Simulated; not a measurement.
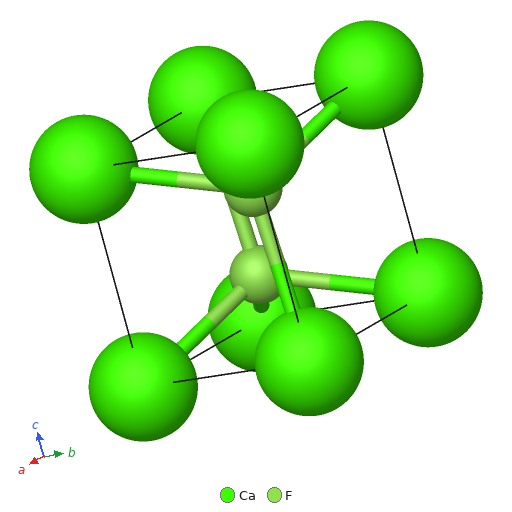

System: CaF₂, space group Fm-3m (No. 225) (cell built by us, not taken from a database). The picture shows the cell.

Input file:
```
crystal:
  lattice:
    - [0.0, 2.6380051846, 2.6380051846]
    - [2.6380051846, 0.0, 2.6380051846]
    - [2.6380051846, 2.6380051846, 0.0]
  atoms:
    - { symbol: Ca, position: [0.0, 0.0, 0.0] }
    - { symbol: F, position: [0.25, 0.25, 0.25] }
    - { symbol: F, position: [0.75, 0.75, 0.75] }
kpoints:
  mp_grid: { grid: [6, 6, 6] }
hamiltonian:
  xc: r2scan
scf:
  occupations: { method: fixed }
dielectric: {}
```

Run as:
```bash
dft run input.yaml --threads 2 --pin off --max-ram 20275MiB --backend cpu --events-out ev --progress --plain --runs-dir out
```

Computed with an electronic-structure code: Born effective charges by linear response at the zone centre, in units of the proton charge, Cartesian axes of the given cell; DFT, r2SCAN, plane waves, PAW. Level: r2SCAN, no spin polarisation.

- periodic directions: 3
- potentials: PAW
- wave cutoff: 500 eV
- k mesh: 6×6×6

What does the calculation give for the mean Born effective charge of each atom? The cases: Ca; F 1; F 2.

The largest in size is that of Ca, 2.37 e, and the charges add up to 0.00 e. The charges are isotropic.

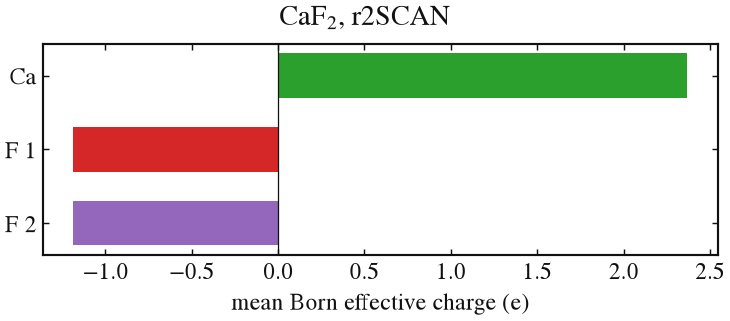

The run behind this (3 atoms in its input) needed 4.7 s on 2 threads of AMD EPYC 7R13 (Zen 3), with a peak memory of 0.85 GiB. The host was shared, and the program was a development build.
